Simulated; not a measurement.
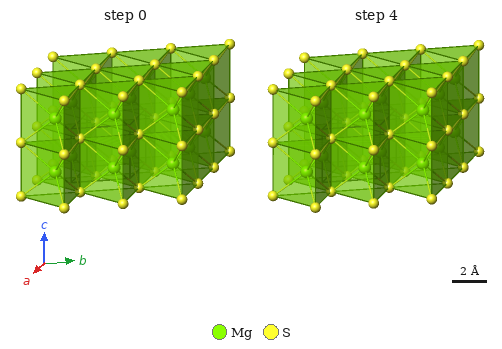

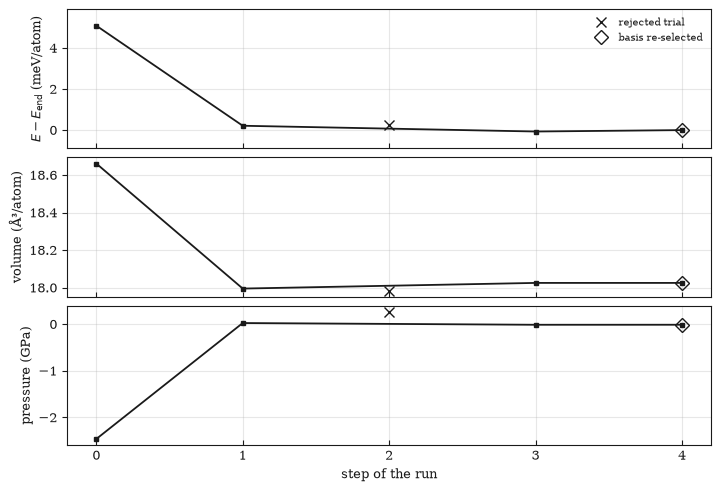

First and last geometry of a relaxation of crystalline MgS (a generated structure, set up in P-6m2), with the history of the run. Style: polyhedral. Shown: the cell of the calculation, repeated 2 × 2 × 2 with one cell outlined, slightly off an axis.

The run lets cell and atoms move.

Computed with Kohn-Sham DFT of a periodic cell, PBEsol0, built-in PAW.

Input file:
```yaml
crystal:
  lattice:
    - [3.61091, 0.0, 0.0]
    - [-1.80545, 3.12714, 0.0]
    - [0.0, 0.0, 3.30526]
  atoms:
    - { symbol: Mg, position: [0.0, 0.0, 0.5] }
    - { symbol: S, position: [0.66667, 0.33333, 0.0] }
hamiltonian:
  xc: { exchange: pbesol, correlation: pbesol, exx: { coeff: 0.25 } }
  pseudopotentials: { kind: paw }
kpoints:
  mp_grid: { grid: [5, 5, 4] }
scf:
  occupations: { method: fermi_dirac, width: 0.05 }
output:
  forces: true
  stress: true
  eigenvalues: true
relax:
  f_tol: 0.01
  max_steps: 40
  cell: { stress_tol: 0.05 }
```

Did the run converge, and what did it change?

Answer. It converged. The atoms keep their places relative to the cell (all moves are under 0.005 Å). The volume changes by −3.4 %, with a = b 3.611 → 3.564 Å (−1.3 %), c 3.305 → 3.278 Å (−0.8 %). Among the contacts that change: Mg–S 2.660 → 2.630 Å. The space group stays P-6m2 (No. 187). After 2 accepted moves (4 points after the start) the energy has fallen by 5.1 meV per atom. All forces vanish by symmetry, so only the cell relaxes. Pressure: −2.46 GPa at the start and −0.01 GPa at the end. The line search rejected the trial step at point 2 of the run, counted from 0. At 1 point the geometry stayed and the basis and grid were re-selected for the new cell (energy shift of 0.1 meV per atom at most each time). Cost: 46 s on 1 × NVIDIA H100 80GB HBM3 with 2 threads of AMD EPYC 7R13 Processor (Zen 3), with other jobs on the host, peak memory 1.6 GiB.
